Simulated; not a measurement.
Phonon calculation of InTe

InTe (Fm-3m, 2 atoms in the cell), computed with DFT PBE, scalar-relativistic, plane waves, PAW, no spin polarisation.

The structure was made by a generator, so it may or may not be a known phase.

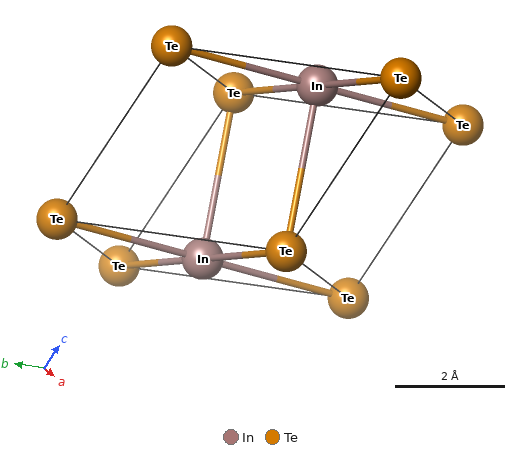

Fig. 1: The structure as given in the input (ball-and-stick view of the cell of the calculation, seen at an oblique angle). An atom can appear more than once, as a periodic image. Near neighbours in the periodic cell (some may lie outside the picture): In has 6 Te at 3.15 Å; Te has 6 In at 3.15 Å.

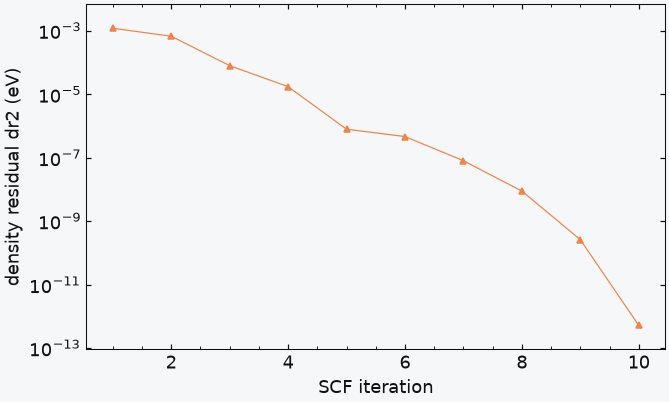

Fig. 2: Convergence of the self-consistent field: density residual dr2 against the SCF iteration. The residual falls at every step.

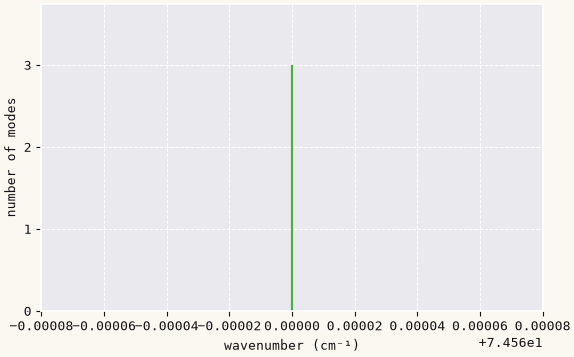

Fig. 3: Optical phonons at the zone centre (no LO–TO term); neighbouring modes closer than 3 cm⁻¹ are counted in one stick. 3 modes from 74 to 75 cm⁻¹, none imaginary.

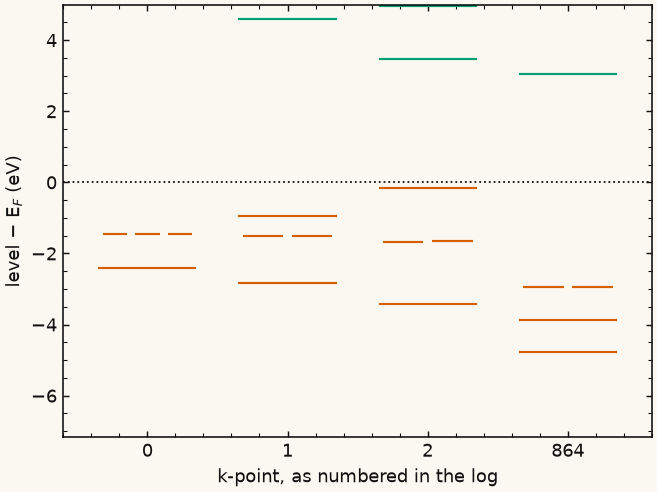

Fig. 4: Kohn–Sham levels near the Fermi level (dotted) at the few k-points that the log prints; levels within 0.02 eV of each other stand side by side. The system is metallic on the full mesh.

These pictures come from the run below.

### Input file
```yaml
crystal:
  lattice:
    - [-2.2257922223, 2.2257905274, 3.1479676906]
    - [2.2257922223, -2.2257905274, 3.1479676906]
    - [2.2257922223, 2.2257905274, -3.1479676906]
  atoms:
    - { symbol: In, position: [0.5, 0.5, 0.0] }
    - { symbol: Te, position: [0.0, 0.0, 0.0] }
basis:
  ecutwfc: 420
kpoints:
  mp_grid: { grid: [18, 18, 18] }
hamiltonian:
  xc: pbe
scf:
  occupations: { method: fermi_dirac, width: 0.15 }
output:
  eigenvalues: true
phonons:
  method: dfpt
  eigenvectors: true
```

Run as:
```bash
dft run input.yaml --threads 1 --pin off --max-ram 3072MiB --backend cpu --events-out ev --progress --plain --runs-dir out
```

### Log
```
Warning: crystal.lattice, of which some number shows no typed digit to judge by, misses the space group found at crystal.symmetry.tolerance 1.0e-5 by more than rounding, which is why this is a warning: the operation that it misses by the most changes a squared length by the fraction 1.52e-6, and from 1e-6 on that is taken for a strain and not for rounding. The run uses the lattice that is a stretch of the typed one, with no rotation, onto the one that keeps every operation to a double's rounding (on a very oblique basis the stretch itself rounds by more); the deck's lattice vector that moved farthest moved by 1.20e-6 Å. To run the lattice as typed, set crystal.symmetry.tolerance under 1.52e-6, the least fraction by which an operation that the lattice misses changes a squared length (the same key also sets how far an atom may lie from its image, so lowering it can lose operations that the atoms keep only within it), or set crystal.symmetry.detect: false (a key that needs symmetry detection or time reversal refuses this as the deck is read). crystal.lattice made exact, in Å and degrees: [[-2.225791374850161, 2.225791374850161, 3.1479676906], [2.225791374850161, -2.225791374850161, 3.1479676906], [2.225791374850161, 2.225791374850161, -3.1479676906]]. Pasted over the deck's crystal.lattice, beside positions in fractional coordinates, it runs the same cell (given as lengths and angles, that cell in the form's own orientation, a rigid turn of the misfit's size from the one run here, for which a checkpoint.post_process_only pass over this run's state can be refused: where this run relaxes nothing, give such a pass this deck's own crystal.lattice, as typed; behind a relaxation, as crystal.lattice, the state's own cell, identity.cell in its checkpoint.json), and a matrix so pasted ends this notice, except on a very skew basis of the lattice, where the rounding of the pasted numbers themselves can read as a misfit: the cell is then moved again, and that move is told again. The lattice as run is in this notice's lattice.as_run_ang field (Run.prep()["deck_notices"] in Python, the deck_notice line of an events file, deck_notices of dft run --dry-run=json, or deck_notices in record.json in the deck's checkpoint.write directory).
zone centre: on kpoints.mp_grid the ground state, and the responses unless they are solved on pairs of k-points, stand on 865 of the mesh's 5832 k-points, reduced under 8 symmetry operations, with k and −k counted as one. Each operation leaves every solved displacement unchanged or reverses it
Engine: dft, x86_64-unknown-linux-gnu
Pseudopotentials: kind: paw
Pseudopotential: In, paw, valence charge 13, recommended cutoff 420 eV (normal), In.paw
Pseudopotential: Te, paw, valence charge 16, recommended cutoff 420 eV (normal), Te.paw
Functional definition: PBE
  parameter kappa = 0.804
  parameter beta = 0.06672455060314922
  exchange = pbe_x(kappa = kappa, mu = beta*pi^2/3)
  correlation = pbe_c(beta = beta)
Crystal: 2 atoms, lattice volume = 62.382 Å³
Basis set: ecut = 420 eV, 1243 PW (Γ), exchange–correlation on 60×60×60 points (8 copies of the dense FFT grid, shifted against one another)
Bands: 19, of which v1, the nominal top of the filled ones, is band 15 counted from 1 (14 counted from 0)
Symmetry: 16 space group operations
k-points: 865 of 5832 (irreducible under 8 space group operations)
Non-local potential: In, projectors of the file, l = 0: 2, l = 1: 2, l = 2: 2, l = 3: 2
Non-local potential: Te, projectors of the file, l = 0: 2, l = 1: 2, l = 2: 2, l = 3: 2
PAW form: soft (Blöchl's): semilocal exchange-correlation on the pseudo side does not see the compensation charge
PAW one-centre angular grid: In, 590 points (default); XC on 64 Gauss nodes
PAW one-centre angular grid: Te, 590 points (default); XC on 64 Gauss nodes
Initial density: superposition of atomic densities (neutral atoms: chi_scale 0, normalization atom), corrected by the library's trained network
Initial wavefunctions: pseudopotential atomic-orbital guess
Functional: x = pbe(κ = 0.804, μ = 0.2195149727645171), c = pbe(β = 0.06672455060314922)
SCF iter   1: F=—  HF=-12578.429830 eV  |F-HF|=—  |Δ(HF+E_count)|=         —  Δρ=1.06e-3  dr2=1.19e-3  ethr=1.77e-3  ⟨swp⟩=5.8  Hψ=82860  notcnv=0
preconditioner: auto → Kerker (q_TF=auto, 2.401 Å⁻¹)  [metal: Δε(μ)=0.021 eV  Ē_g=14.134 eV  σ=0.150 eV  W_gap=0.03  n_scr=14 (ndim 8)  ℏωp=20.5 eV  f_vac=0.012  D(μ)=0.92/eV (n_scr^D=0)]
SCF iter   2: F=—  HF=-12578.428261 eV  |F-HF|=—  |Δ(HF+E_count)|=   1.57e-3  Δρ=7.56e-4  dr2=6.68e-4  ethr=4.09e-6  ⟨swp⟩=2.8  Hψ=38988  notcnv=0
SCF iter   3: F=—  HF=-12578.428193 eV  |F-HF|=—  |Δ(HF+E_count)|=   6.87e-5  Δρ=2.84e-4  dr2=7.92e-5  ethr=2.30e-6  ⟨swp⟩=3.0  Hψ=26250  notcnv=0
SCF iter   4: F=—  HF=-12578.428200 eV  |F-HF|=—  |Δ(HF+E_count)|=   7.66e-6  Δρ=2.12e-4  dr2=1.72e-5  ethr=2.73e-7  ⟨swp⟩=2.0  Hψ=20467  notcnv=0
SCF iter   5: F=—  HF=-12578.428195 eV  |F-HF|=—  |Δ(HF+E_count)|=   5.12e-6  Δρ=3.20e-5  dr2=7.86e-7  ethr=5.94e-8  ⟨swp⟩=2.7  Hψ=32427  notcnv=0
SCF iter   6: F=—  HF=-12578.428196 eV  |F-HF|=—  |Δ(HF+E_count)|=   6.12e-7  Δρ=2.86e-5  dr2=4.62e-7  ethr=2.71e-9  ⟨swp⟩=2.0  Hψ=29190  notcnv=0
SCF iter   7: F=—  HF=-12578.428196 eV  |F-HF|=—  |Δ(HF+E_count)|=   1.05e-7  Δρ=1.20e-5  dr2=7.99e-8  ethr=1.59e-9  ⟨swp⟩=3.0  Hψ=32301  notcnv=0
SCF iter   8: F=—  HF=-12578.428196 eV  |F-HF|=—  |Δ(HF+E_count)|=   2.28e-8  Δρ=4.16e-6  dr2=8.84e-9  ethr=2.75e-10  ⟨swp⟩=2.0  Hψ=24555  notcnv=0
SCF iter   9: F=—  HF=-12578.428196 eV  |F-HF|=—  |Δ(HF+E_count)|=   4.13e-9  Δρ=7.64e-7  dr2=2.61e-10  ethr=3.05e-11  ⟨swp⟩=2.0  Hψ=29031  notcnv=0
SCF iter  10: F=-12578.428196 eV  HF=-12578.428196 eV  |F-HF|=0.00e0  |Δ(HF+E_count)|=  1.40e-10  Δρ=3.21e-8  dr2=5.17e-13  ethr=1.00e-12  ⟨swp⟩=5.0  Hψ=87088  notcnv=0
the search or the solves at the SCF's close seem to have found levels that the self-consistency loop had missed (the run counts 2). By its estimate they hold under 1e-12 electrons; where the run keeps them, the occupations were computed again with them
SCF 1 converged in 10 iterations: F = -12578.428196 eV  dr2 = 5.17e-13
  greatest PAW one-centre occupation: 0.998 electrons in one spin orbital (limit 2), on the Te atom at site 1 (counted from 0), in its partial waves of l = 2
DFPT response loops at Γ: preconditioner auto → Kerker (q_TF=auto, 2.401 Å⁻¹) (partly filled bands, converged f_vac=0.012); β = 1.00, the filter's whole step (`scf.mixing.beta` (0.50) is not read by the response loops under this deck's `scf.mixing.preconditioner`; to damp them name `kerker` or `kerker_dos`, under which they read `scf.mixing.beta`, and type it under 1.00, their step now; both keys bind the ground state too); Broyden in place of MSR1
the response loops of the zone centre start from zero, take more passes and end by a threshold: the memory limit or budget leaves too little room for the subspace of the ground state's own states beside the solves, or none could be made (phonons.method)
SCF converged after 10 iterations
Free energy (F): -12578.428196 eV
Harris-Foulkes:  -12578.428196 eV  (|F-HF|=0.00e0)
Internal energy: -12578.360265 eV  (E = F + TS)
E sigma→0 (E₀):  -12578.394230 eV
Entropy (-TS):   -0.067930 eV (-33.965 meV/atom)
Fermi energy:    8.865872 eV
--- Per-component energies (eV) ---
  E_band       = -300.773459
  E_kinetic    = 421.176725
  E_local      = -2413.556534  (includes V_loc(G=0)·N_el)
  E_nonlocal   = 56.565372
  E_hartree    = 1259.357341
  E_xc         = -339.554950
  E_vxc        = -203.189782  (∫ρ·V_xc dr)
  E_paw        = -8815.490433  (= ΣΔE_a)
  E_vpaw       = -680.483799  (= ΣTr[D̂ρ^β])
  E_aug_tail   = -0.000166  (compensation charges beyond the density's cutoff)
  E_ewald      = -2746.857621
  E_smearing   = -0.067930  (= −TS)
  E_closure    = 0.000000  (closes the sum)
  Σ components = -12578.428196   (vs F -12578.428196, Δ=0.00e0)
--- Band table (eV; the first three rows and the last of 865) ---
  k-point 0: bands = ["-27.9615", "-27.9614", "-27.9597", "-27.9597", "-27.9597", "-5.6959", "-5.6959", "-5.6790", "-5.6790", "-5.6790", "-3.2626", "6.4560", "7.4167", "7.4167", "7.4173", "14.0928", "14.0944", "14.0944", "14.5541"]
  k-point 1: bands = ["-27.9615", "-27.9614", "-27.9597", "-27.9597", "-27.9597", "-5.6980", "-5.6955", "-5.6794", "-5.6781", "-5.6781", "-3.2318", "6.0399", "7.3598", "7.3605", "7.9157", "13.4517", "13.9732", "13.9745", "14.3036"]
  k-point 2: bands = ["-27.9615", "-27.9614", "-27.9597", "-27.9596", "-27.9595", "-5.7049", "-5.6943", "-5.6806", "-5.6756", "-5.6756", "-3.1394", "5.4414", "7.2020", "7.2026", "8.7129", "12.3253", "13.8239", "13.8967", "13.8980"]
  k-point 864: bands = ["-27.9618", "-27.9609", "-27.9601", "-27.9585", "-27.9585", "-5.8365", "-5.6929", "-5.6818", "-5.6460", "-5.6460", "-1.7614", "4.1008", "4.9925", "5.9242", "5.9242", "11.9038", "15.4904", "15.4904", "16.5328"]
--- Phonons (Γ-DFPT): 4 representative perturbations + reference, on 865 of 5832 k-points (Σ response iterations 28) ---
  k mesh reduced under 8 symmetry operations, with k and −k counted as one. Each operation leaves every solved displacement unchanged or reverses it
  ASR residual: 2.381e-4 → 0.000e0 eV/Å²; symmetrization residual: 2.772e-4 eV/Å²
  ASR residual per site (eV/Å²): 2.34e-4 2.38e-4
  Γ frequencies (cm⁻¹): 0.00 0.00 0.00 74.50 74.59 74.59
  non-analytic LO–TO correction: not included (Born effective charges unavailable; polar crystals: no LO–TO splitting at Γ)
```

### Summary

| quantity | value |
| --- | --- |
| outcome | converged |
| space group (tolerance 0.01 Å) | Fm-3m (225) |
| electrons treated | 29 |
| free energy | −12578.4282 eV |
| Fermi energy | 8.866 eV |
| gap on the k-point mesh | none (metallic) |
| hardware | 1 thread of Intel Xeon (Granite Rapids), 192 GiB of memory available, shared host |
| wall time | 7.2 min |
| peak memory | 2.4 GiB |

Results for this metal are sensitive to the k-point mesh. Warnings of the run: the structure was made exactly symmetric.
